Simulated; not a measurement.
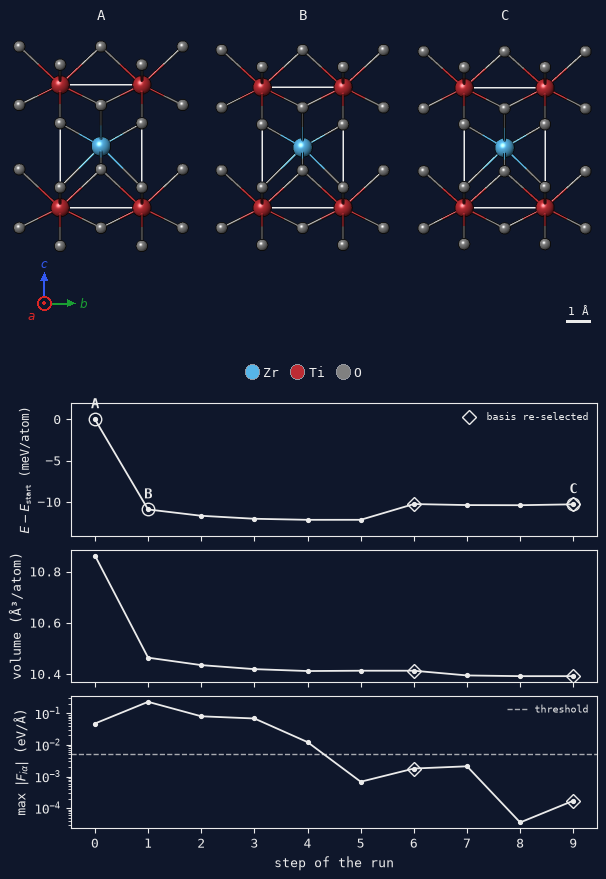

Frames of a relaxation of a crystal of ZrTiO$_{4}$ (built on the tetragonal host type), marked on the history of the run. A ball-and-stick model of the cell of the calculation, seen along the a axis.

The calculation used DFT, PBEsol, plane waves, PAW. Settings: plane-wave cutoff 420 eV; k-point mesh 6 × 6 × 4; occupations fermi dirac; smearing width 0.02 eV; no spin polarisation; cell and atoms relaxed; force threshold 0.005 eV/Å.

Question: What happens along the run?

Answer: The largest moves relative to the cell, 0.042 Å, are those of O atoms. Zr and Ti stay in place. The volume changes by −4.3 %, with a = b 3.513 → 3.479 Å (−1.0 %), c 5.282 → 5.152 Å (−2.5 %). Among the contacts that change: O–Zr 2.496 → 2.425 Å, O–Ti 2.409 → 2.340 Å, Zr–Zr 3.513 → 3.479 Å, O–Ti 1.959 → 1.952 Å. Among the angles between lasting bonds that change: Ti–O–Ti 93.6° → 96.0°, Zr–O–Zr 89.5° → 91.7°. The space group stays P-4m2 (No. 115). The energy falls by 10.3 meV per atom in 7 accepted moves (9 points after the start). Largest force component: 0.048 eV/Å at the start, 0.00017 eV/Å at the end. The pressure goes from −6.96 to −0.01 GPa. The SCF was repeated twice at an unchanged geometry on a basis and grid sized afresh for the cell, which shifted the energy by 1.9 meV per atom at most. The run took 11 s on 4 threads of Arm Neoverse V2, on a shared host, peak memory 0.38 GiB. Energy changes below include the shifts from bases selected anew. From step 0 to 1: O atoms move most (0.02 Å), volume −3.7 %, energy −10.9 meV per atom. From step 1 to 9: O atoms move most (0.03 Å), volume −0.7 %, energy +0.6 meV per atom.

```
step  E − E(0), meV/atom  largest force component, eV/Å  pressure, GPa  volume, Å³/atom                      note
   0                0.00                         0.0479          -6.96           10.863                          
   1              -10.90                         0.2335           0.44           10.464                          
   2              -11.67                         0.0812           0.50           10.435                          
   3              -12.03                         0.0692           0.27           10.419                          
   4              -12.16                         0.0123           0.01           10.412                          
   5              -12.15                         0.0007           0.00           10.413                          
   6              -10.25                         0.0018          -0.34           10.413  same geometry, new basis
   7              -10.37                         0.0021          -0.06           10.395                          
   8              -10.39                         0.0000           0.00           10.392                          
   9              -10.28                         0.0002          -0.01           10.392  same geometry, new basis
```
